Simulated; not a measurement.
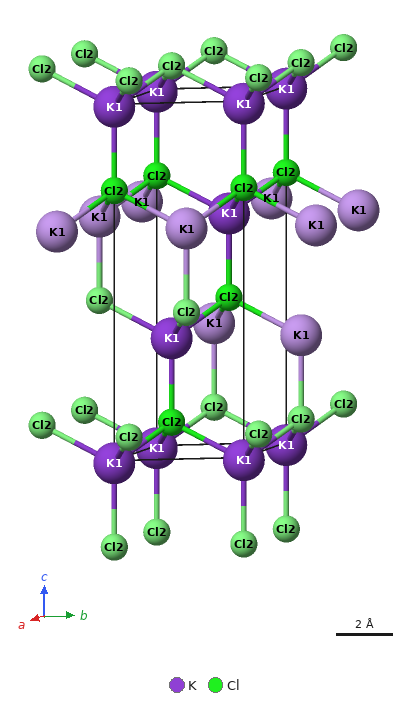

The input geometry (ball-and-stick view of the cell 3 times as large as that of the calculation, set on its symmetry axes, seen slightly off an axis; neighbours outside the cell are drawn fainter; atoms are numbered from 1 in the order of the input). Near neighbours in the crystal (not all of them lie inside the picture): K has 4 Cl at 3.00 to 3.02 Å; Cl has 4 K at 3.00 to 3.02 Å.

Run report: KCl, band-structure calculation

The run: band-structure calculation of KCl (2 atoms in the cell). Method and program: DFT, PBE, plane waves, PAW, no spin polarisation.

The structure was built on a prototype by a generator. The geometry comes from this level: r2SCAN (a point of a series of strains). It belongs to a series of runs on one base structure; here: epitaxial_111 strain -4.9%. Figures and captions count atoms from 1; the log counts them from 0 in places.

### The program's output
```
scf.n_extra_bands = 4 over 8 filled bands (N_el = 16.0): the run solves 12 bands
Engine: dft, aarch64-unknown-linux-gnu
Pseudopotentials: kind: paw
Pseudopotential: K, paw, valence charge 9, recommended cutoff 420 eV (normal), K.paw
Pseudopotential: Cl, paw, valence charge 7, recommended cutoff 420 eV (normal), Cl.paw
Functional definition: PBE
  parameter kappa = 0.804
  parameter beta = 0.06672455060314922
  exchange = pbe_x(kappa = kappa, mu = beta*pi^2/3)
  correlation = pbe_c(beta = beta)
Crystal: 2 atoms, lattice volume = 82.437 Å³
Basis set: ecut = 420 eV, 1593 PW (Γ), exchange–correlation on 72×72×72 points (8 copies of the dense FFT grid, shifted against one another)
Bands: 12, of which v1, the nominal top of the filled ones, is band 8 counted from 1 (7 counted from 0)
Symmetry: 6 space group operations
Space group: R3m (ITA 160), of the structure as read, at distance tolerance 4.4e-5 Å
k-points: 32 of 216 (time reversal used)
Non-local potential: K, projectors of the file, l = 0: 3, l = 1: 2, l = 2: 2
Non-local potential: Cl, projectors of the file, l = 0: 2, l = 1: 2, l = 2: 2
PAW form: soft (Blöchl's): semilocal exchange-correlation on the pseudo side does not see the compensation charge
PAW one-centre angular grid: K, 110 points (default); XC on 64 Gauss nodes
PAW one-centre angular grid: Cl, 110 points (default); XC on 64 Gauss nodes
Initial density: superposition of atomic densities (neutral atoms: chi_scale 0, normalization atom), corrected by the library's trained network
Initial wavefunctions: pseudopotential atomic-orbital guess
Functional: x = pbe(κ = 0.804, μ = 0.2195149727645171), c = pbe(β = 0.06672455060314922)
SCF iter   1: F=—  HF=-2621.010201 eV  |F-HF|=—  |Δ(HF+E_count)|=         —  Δρ=5.97e-4  dr2=6.66e-4  ethr=1.77e-3  ⟨swp⟩=6.6  Hψ=2720  notcnv=0
preconditioner: auto → none  [insulator: Δε(μ)=4.742 eV  Ē_g=14.676 eV  σ=0.020 eV  W_gap=1.00  n_scr=14 (ndim 8)  ℏωp=15.3 eV  f_vac=0.294  D(μ)=0.00/eV (n_scr^D=0)  ε∞_Penn≈2.1]
SCF iter   2: F=—  HF=-2621.009708 eV  |F-HF|=—  |Δ(HF+E_count)|=   4.94e-4  Δρ=2.38e-4  dr2=5.16e-5  ethr=4.16e-6  ⟨swp⟩=2.1  Hψ=959  notcnv=0
SCF iter   3: F=—  HF=-2621.009745 eV  |F-HF|=—  |Δ(HF+E_count)|=   3.76e-5  Δρ=8.79e-5  dr2=8.08e-6  ethr=3.23e-7  ⟨swp⟩=2.8  Hψ=660  notcnv=0
SCF iter   4: F=—  HF=-2621.009753 eV  |F-HF|=—  |Δ(HF+E_count)|=   7.69e-6  Δρ=2.66e-5  dr2=7.84e-7  ethr=5.05e-8  ⟨swp⟩=2.0  Hψ=480  notcnv=0
iter 5 did not close the SCF: its close was put off for the readings that it lacked (scf_convergence_deferred on its scf_iter line)
SCF iter   5: F=-2621.009754 eV  HF=-2621.009754 eV  |F-HF|=6.70e-8  |Δ(HF+E_count)|=   1.03e-6  Δρ=5.70e-6  dr2=1.80e-8  ethr=4.90e-9  ⟨swp⟩=2.0  Hψ=484  notcnv=0
SCF iter   6: F=-2621.009754 eV  HF=-2621.009754 eV  |F-HF|=3.76e-9  |Δ(HF+E_count)|=   7.20e-8  Δρ=1.32e-6  dr2=8.76e-10  ethr=1.13e-10  ⟨swp⟩=5.0  Hψ=2074  notcnv=0
SCF 1 converged in 6 iterations: F = -2621.009754 eV  dr2 = 8.76e-10
  greatest PAW one-centre occupation: 0.987 electrons in one spin orbital (limit 2), on the K atom at site 0 (counted from 0), in its partial waves of l = 0
```

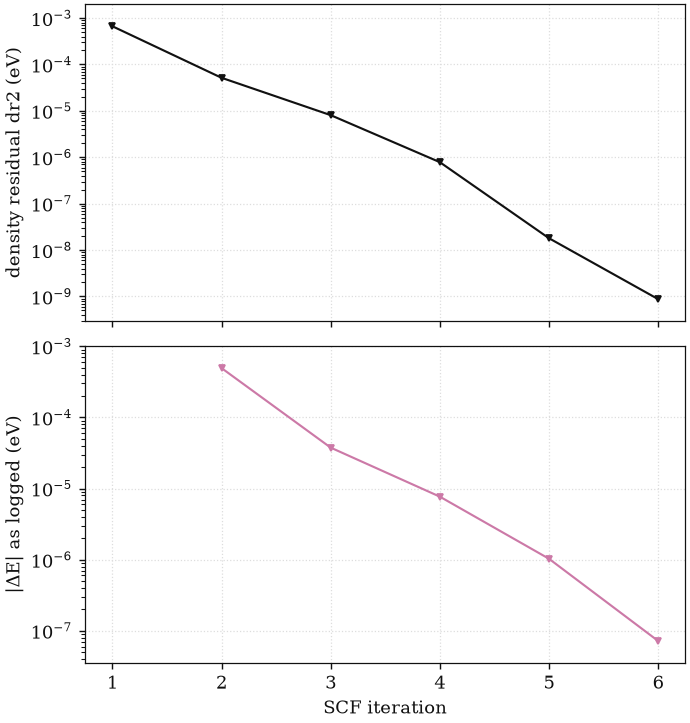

Convergence of the self-consistent field: density residual dr2 and size of the energy change against the SCF iteration. The residual falls at every step.

```
NSCF: frozen V_eff on 7 k-points
SCF converged after 6 iterations
Free energy (F): -2621.009754 eV
Harris-Foulkes:  -2621.009754 eV  (|F-HF|=3.76e-9)
Internal energy: -2621.009754 eV  (E = F + TS)
E sigma→0 (E₀):  -2621.009754 eV
Fermi energy:    1.447694 eV
--- Per-component energies (eV) ---
  E_band       = -159.241660
  E_kinetic    = 416.263232
  E_local      = -1029.131017  (includes V_loc(G=0)·N_el)
  E_nonlocal   = 41.108038
  E_hartree    = 363.154580
  E_xc         = -243.164855
  E_vxc        = -287.999064  (∫ρ·V_xc dr)
  E_paw        = -1441.197042  (= ΣΔE_a)
  E_vpaw       = -25.792466  (= ΣTr[D̂ρ^β])
  E_aug_tail   = 0.000086  (compensation charges beyond the density's cutoff)
  E_ewald      = -728.042775
  E_smearing   = -0.000000  (= −TS)
  E_closure    = -0.000000  (closes the sum)
  Σ components = -2621.009754   (vs F -2621.009754, Δ=0.00e0)
--- Forces (eV/Å), atoms counted from 1 ---
  atom   1  K     -0.00011224    -0.00011224    -0.00011224
  atom   2  Cl     0.00012604     0.00012604     0.00012604
  max |Σ_I F_I| component: 1.38e-5 eV/Å
--- Stress (GPa, compression-positive) ---
        0.733146      -0.232336      -0.232336
       -0.232336       0.733146      -0.232336
       -0.232336      -0.232336       0.733146
  P = ⅓ Tr σ = 0.7331 GPa (7.331 kbar)
--- Band table (eV; the first three rows and the last of 32) ---
  k-point 0: bands = ["-28.2099", "-12.8043", "-11.7126", "-11.7126", "-11.6949", "-1.1732", "-1.0151", "-1.0151", "3.7887", "8.3588", "8.3588", "9.3402"]
  k-point 1: bands = ["-28.2088", "-12.8536", "-11.7167", "-11.7064", "-11.6517", "-1.1845", "-1.1025", "-1.0188", "4.2562", "7.9529", "8.2269", "9.0536"]
  k-point 2: bands = ["-28.2066", "-12.9396", "-11.7250", "-11.7104", "-11.5625", "-1.3239", "-1.1072", "-1.0273", "5.2993", "7.5174", "7.9062", "8.3012"]
  k-point 31: bands = ["-28.2073", "-13.0413", "-11.7206", "-11.7206", "-11.4149", "-1.4711", "-0.9631", "-0.9631", "6.0448", "6.3931", "8.0479", "8.0479"]
```

### File bands.tsv
```
# k_distance	band_0	band_1	band_2	band_3	band_4	band_5	band_6	band_7	band_8	band_9	band_10	band_11
# fermi_ev = 1.447694
# lock_threshold_ev = 1e-6
# [0, 0, 0] at k_distance = 0.000000
# [-0.5, -0.5, 0] at k_distance = 0.911619
# [-0.375, -0.375, 0.25] at k_distance = 1.222930
# [-0.375, 0, 0.375] at k_distance = 1.787385
# [0, 0, 0.5] at k_distance = 2.351840
# [-0.5, -0.25, 0.25] at k_distance = 2.974463
# [0.5, 0.5, 0.5] at k_distance = 4.386564
# levels_relative_to = fermi_ev
# free_energy_ev = -2621.009754
# largest_residual_norms_ev = 9.689e-4 4.189e-4 2.620e-4 2.618e-4 2.548e-4 1.251e-3 1.733e-3 1.925e-3 1.101e-3 5.440e-4 1.125e-3 1.572e-3
0.000000	-29.657560	-14.251987	-13.160258	-13.160258	-13.142585	-2.620852	-2.462807	-2.462807	2.340999	6.911110	6.911110	7.892522
0.911619	-29.652313	-14.489918	-13.188764	-13.187963	-12.857104	-2.920853	-2.535946	-2.427786	4.230019	5.256629	7.613635	7.782552
1.222930	-29.652656	-14.491636	-13.198799	-13.183632	-12.844397	-2.815914	-2.623472	-2.432125	4.344630	5.283627	7.035148	7.215883
1.787385	-29.652190	-14.476218	-13.208247	-13.177575	-12.867836	-2.804356	-2.584171	-2.515794	4.487814	5.330038	6.895511	7.315165
2.351840	-29.653153	-14.425658	-13.176843	-13.160462	-12.970681	-2.835555	-2.542567	-2.479816	4.937848	5.086577	6.049690	7.045094
2.974463	-29.652311	-14.487224	-13.204677	-13.185764	-12.846860	-2.740844	-2.674530	-2.479218	4.419242	5.258317	7.291786	7.605170
4.386564	-29.655015	-14.488983	-13.168247	-13.168247	-12.862585	-2.918812	-2.410774	-2.410774	4.597104	4.945408	6.600217	6.600217
```

### File rho_z.tsv
```
# z_ang	rho[e/angstrom^3]
# format = dft-planar-average/11
# lattice	0.244884433	3.581011861	3.581011861
# lattice	3.581011861	0.244884433	3.581011861
# lattice	3.581011861	3.581011861	0.244884433
# sites	2
# site	19	0.054645605	0.054645605	0.054645605
# site	17	1.797081434	1.797081434	1.797081434
0.000000	3.952118e-1
0.140840	4.144202e-1
0.281680	4.249409e-1
0.422519	4.252998e-1
0.563359	4.132799e-1
0.704199	3.885608e-1
0.845039	3.547508e-1
0.985879	3.186683e-1
1.126718	2.874282e-1
1.267558	2.652045e-1
1.408398	2.511402e-1
1.549238	2.397992e-1
1.690078	2.243419e-1
1.830917	2.005516e-1
1.971757	1.692437e-1
2.112597	1.353323e-1
2.253437	1.041350e-1
2.394277	7.839404e-2
2.535116	5.838107e-2
2.675956	4.338307e-2
2.816796	3.247139e-2
2.957636	2.478025e-2
3.098476	1.969911e-2
3.239315	1.687746e-2
3.380155	1.626635e-2
3.520995	1.821186e-2
3.661835	2.354603e-2
3.802675	3.379529e-2
3.943514	5.122470e-2
4.084354	7.836747e-2
4.225194	1.169468e-1
4.366034	1.663420e-1
4.506874	2.225139e-1
4.647713	2.786818e-1
4.788553	3.280548e-1
4.929393	3.669068e-1
```

### File v_z.tsv
```
# z_ang	v_es[eV]	v_tot[eV]
# format = dft-planar-average/11
# xc	pbe
# density_cutoff_ev	1680
# datasets	K=:simpson_from_first_knot:soft	Cl=:simpson_from_first_knot:soft
# lattice	0.244884433	3.581011861	3.581011861
# lattice	3.581011861	0.244884433	3.581011861
# lattice	3.581011861	3.581011861	0.244884433
# sites	2
# site	19	0.054645605	0.054645605	0.054645605
# site	17	1.797081434	1.797081434	1.797081434
0.000000	-9.229060e-1	-9.323603e0
0.140840	-1.189766e0	-9.893775e0
0.281680	-1.481692e0	-1.040139e1
0.422519	-1.770895e0	-1.081911e1
0.563359	-1.963422e0	-1.105821e1
0.704199	-1.988195e0	-1.104683e1
0.845039	-1.836365e0	-1.079215e1
0.985879	-1.550754e0	-1.033620e1
1.126718	-1.183483e0	-9.734600e0
1.267558	-7.565622e-1	-9.029607e0
1.408398	-2.500526e-1	-8.201848e0
1.549238	3.717355e-1	-7.226134e0
1.690078	1.118266e0	-6.104557e0
1.830917	1.967741e0	-4.858633e0
1.971757	2.869518e0	-3.554972e0
2.112597	3.730298e0	-2.283824e0
2.253437	4.432392e0	-1.163001e0
2.394277	4.892018e0	-3.017068e-1
2.535116	5.140460e0	3.340841e-1
2.675956	5.258644e0	8.213389e-1
2.816796	5.284132e0	1.193871e0
2.957636	5.240561e0	1.489235e0
3.098476	5.143885e0	1.685550e0
3.239315	5.005294e0	1.780272e0
3.380155	4.830466e0	1.759832e0
3.520995	4.620853e0	1.477725e0
3.661835	4.372094e0	8.995717e-1
3.802675	4.068343e0	1.715629e-1
3.943514	3.666948e0	-6.948083e-1
4.084354	3.129039e0	-1.756809e0
4.225194	2.463975e0	-2.967643e0
4.366034	1.729355e0	-4.261674e0
4.506874	1.003386e0	-5.548569e0
4.647713	3.516829e-1	-6.732222e0
4.788553	-1.877987e-1	-7.770854e0
4.929393	-6.079617e-1	-8.635273e0
```

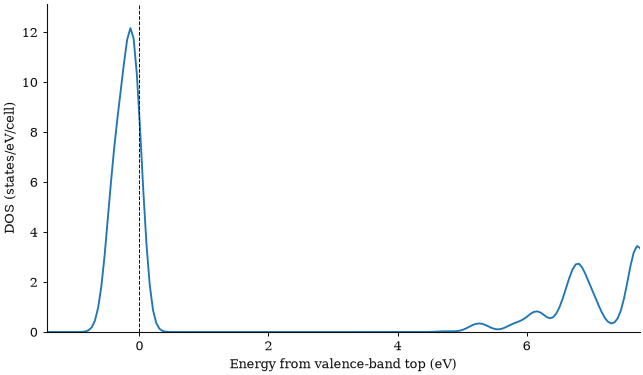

Density of states (the curve is built from the levels of the k mesh with Gaussians 0.3 eV wide, which also blur the band edges), with energies from the valence-band top. There is a gap of 4.75 eV on the k-point mesh. Small ripples come from the finite k-point mesh.

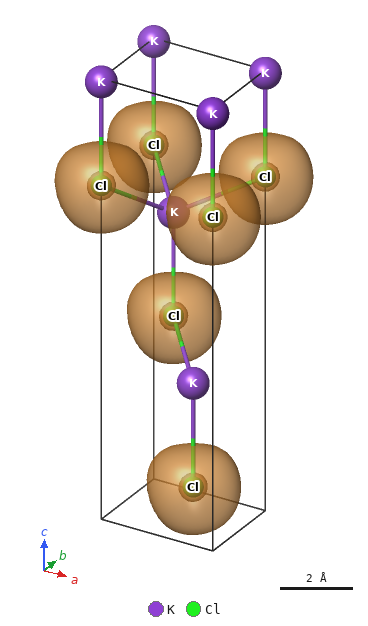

Isosurface of the electron localisation function at 0.7 (orange), seen slightly off an axis. Only the valence region is drawn (cores and ρ < 0.01 e/Å³ removed). Sticks mark near contacts. The outline is the cell set on symmetry axes. Values along some short contacts: K–Cl (3.00 Å): the ELF peaks at about 0.90 in the valence shell of Cl, 0.8 Å from its nucleus, and drops to about 0.05 between the two atoms, as expected for ionic bonding with no shared pair. In a PAW calculation such maps are meaningful between the atoms, not at the nuclei.

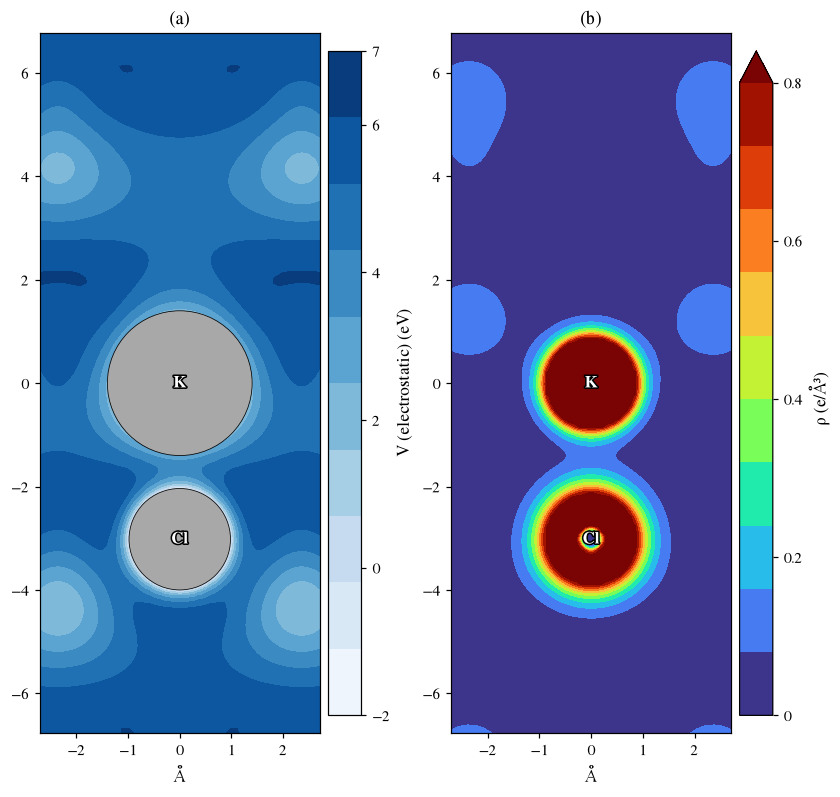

(a) electrostatic potential (local pseudopotential plus Hartree) felt by an electron; (b) valence pseudo-density on the (010) plane of the conventional cell. Grey discs, where drawn, cover atomic cores. The section cuts through K and Cl sites. K–Cl (3.02 Å): the density is about 0.12 e/Å³ at the midpoint. The density dies away to nearly zero in the voids. Outside the cores the potential energy rises away from the atoms and is highest about 1.6 Å from the nearest atoms; outside the discs it spans about 7 eV, and its zero is arbitrary.

The run was set up as follows.

### Input
```yaml
crystal:
  lattice:
    - [0.2448844331, 3.5810118614, 3.5810118614]
    - [3.5810118614, 0.2448844331, 3.5810118614]
    - [3.5810118614, 3.5810118614, 0.2448844331]
  atoms:
    - { symbol: K, position: [0.0073776539, 0.0073776539, 0.0073776539] }
    - { symbol: Cl, position: [0.2426223461, 0.2426223461, 0.2426223461] }
kpoints:
  mp_grid: { grid: [6, 6, 6] }
  band_path:
    path:
      - [0.0, 0.0, 0.0]
      - [-0.5, -0.5, 0.0]
      - [-0.375, -0.375, 0.25]
      - [-0.375, 0.0, 0.375]
      - [0.0, 0.0, 0.5]
      - [-0.5, -0.25, 0.25]
      - [0.5, 0.5, 0.5]
    npoints: 1
hamiltonian:
  xc: pbe
scf:
  occupations: { method: fermi_dirac, width: 0.02 }
  n_extra_bands: 4
output:
  forces: true
  stress: true
  eigenvalues: true
  write_density: true
  write_potential: true
  elf: true
  volumetric_format: npy
```

Launch command:
```bash
dft run input.yaml --threads 4 --pin off --max-ram 3686MiB --backend cpu --events-out ev --progress --plain --runs-dir out
```

### Results in brief

```csv
quantity,value
outcome,converged
space group (tolerance 0.01 Å),R3m (160)
electrons treated,16
free energy,−2621.0098 eV
Fermi energy,1.448 eV
gap on the k-point mesh,4.75 eV
pressure,0.73 GPa
largest force (length of the vector),under 0.001 eV/Å
hardware,"4 threads of an Arm (aarch64) CPU, shared host"
wall time,2.7 s (CPU time 8.9 s)
peak memory,0.39 GiB
```
